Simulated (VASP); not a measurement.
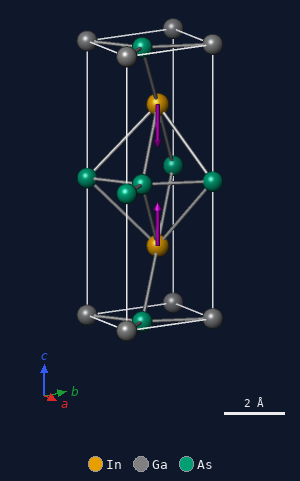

A relaxation of crystalline In$_{2}$GaAs$_{3}$ (a generated structure, set up in P-6m2). The starting structure is drawn; purple arrows show the displacements (the part carried along by the change of the cell is left out), 10 times their true length.

The picture is a ball-and-stick view of the cell of the calculation, seen slightly off an axis.

The run lets cell and atoms move.

The calculation used Kohn-Sham DFT of a periodic cell, PBE, VASP PAW PBE potentials, recommended (VASP).

Input file:
```
SYSTEM = In2GaAs3
ALGO     = Fast           ! electronic algorithm
EDIFF    = 1E-4           ! SCF threshold, eV
EDIFFG   = -0.08          ! ionic threshold
ENCUT    = 520            ! plane-wave cutoff, eV
GGA      = PE             ! functional
IBRION   = 2              ! ionic algorithm
ISIF     = 3              ! what is computed and relaxed
ISMEAR   = 0              ! smearing method
LASPH    = .True.         ! aspherical terms in the spheres
LCHARG   = .False.        ! write CHGCAR
LREAL    = .False.        ! projectors in reciprocal space
LWAVE    = .False.        ! write WAVECAR
NELM     = 60             ! most SCF steps
NSW      = 24             ! ionic steps
PREC     = Normal         ! precision mode
SIGMA    = 0.15           ! smearing width, eV
```

Command:
```bash
cat potpaw_PBE.64/In_d/POTCAR potpaw_PBE.64/Ga_d/POTCAR potpaw_PBE.64/As/POTCAR > POTCAR
mpirun -np 1 vasp_std > vasp.out
```

Question: What did the optimiser do to the structure, and how much energy did it gain?

Answer: The energy falls by 0.333 eV per cell of the calculation in 14 geometry steps. The largest force component goes from 0.0079 to 0.062 eV/Å. The pressure goes from 3.84 to 0.19 GPa. The largest moves relative to the cell, 0.15 Å, are those of In atoms. As and Ga stay in place. The volume changes by −0.2 %, with a = b 4.311 → 4.547 Å (+5.5 %), c 9.283 → 8.330 Å (−10.3 %). Among the contacts that change: As–In 3.452 → 3.298 Å, As–As 2.489 → 2.625 Å, As–Ga 2.489 → 2.625 Å, As–In 3.355 → 3.404 Å. The space group stays P-6m2 (No. 187). It ran on 1 thread of Intel(R) Xeon(R) Platinum 8488C (Sapphire Rapids), with other jobs on the host.

Time and hardware: the PBE cell relaxation behind this (6 atoms in its input) took 4.1 min (wall time) on one MPI rank of Intel Xeon Platinum 8488C (Sapphire Rapids). The machine was shared, so the time is rough.
